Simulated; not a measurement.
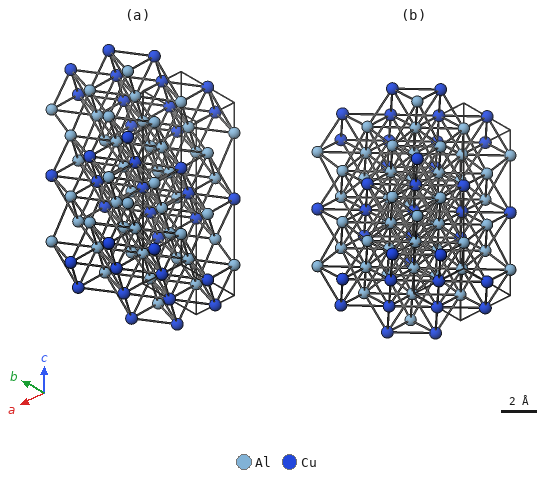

The structure of solid Al$_{2}$Cu (a generated structure, set up in Fmmm) before (left) and after (right) a relaxation, at one scale.

Style: ball-and-stick. Shown: the conventional cell (4 times the calculation's cell), repeated 2 × 2 × 1 with one cell outlined, from a free direction. Lengths and directions refer to the drawn axes.

These are results of an electronic-structure code, DFT PBE, scalar-relativistic, plane waves, PAW, not measurements.

Input file:
```yaml
crystal:
  lattice:
    - [0.0, 2.2548394575, 6.6235397421]
    - [1.503566, 0.0, 6.6235397421]
    - [1.503566, 2.2548394575, 0.0]
  atoms:
    - { symbol: Al, position: [0.8422333309, 0.8422333309, 0.1577666691] }
    - { symbol: Al, position: [0.1577666691, 0.1577666691, 0.8422333309] }
    - { symbol: Cu, position: [0.5, 0.5, 0.5] }
basis:
  ecutwfc: 420
kpoints:
  mp_grid: { grid: [18, 18, 18] }
hamiltonian:
  xc: pbe
scf:
  occupations: { method: gaussian, width: 0.1 }
output:
  forces: true
  stress: true
  eigenvalues: true
relax:
  adjacent_minimum: "off"
  f_tol: 0.01
  max_steps: 80
  cell: { stress_tol: 0.05 }
```

Command:
```bash
dft run input.yaml --threads 1 --pin off --max-ram 2560MiB --backend cpu --events-out ev --progress --plain --runs-dir out
```

Question: Describe what moved and what it gained.

Answer: The energy falls by 140 meV per atom in 17 accepted moves (21 points after the start). Largest force component: 0.1 eV/Å at the start, under 0.0001 eV/Å at the end. The pressure goes from −0.06 to 0.00 GPa. The line search rejected the trial step at point 9 of the run, counted from 0. The SCF was repeated 3 times at an unchanged geometry on a basis and grid sized afresh for the cell, which shifted the energy by 25.1 meV per atom at most. The largest moves relative to the cell, 0.037 Å, are those of Al1 and Al2. Al2 goes along −c. Cu stays in place. The drawn cell changes as follows: a 3.007 → 3.937 Å (+30.9 %), b 4.510 → 3.938 Å (−12.7 %), c 13.247 → 11.361 Å (−14.2 %); the volume changes by −1.9 %. Some distances before and after: Al1–Cu3 3.074 → 2.638 Å, Al1–Al2 3.325 → 2.930 Å, Cu3–Cu3 2.710 → 2.784 Å, Al1–Al1 2.710 → 2.784 Å. The space group (tolerance 0.01 Å) goes from Fmmm (No. 69) to I4/mmm (No. 139).

The PBE cell relaxation behind this (3 atoms in its input) took 9.6 min of wall time on one thread of Intel Xeon Platinum 8488C (Sapphire Rapids), with a peak memory of 0.99 GiB. The host was shared, so the time is rough. The program was a development build.
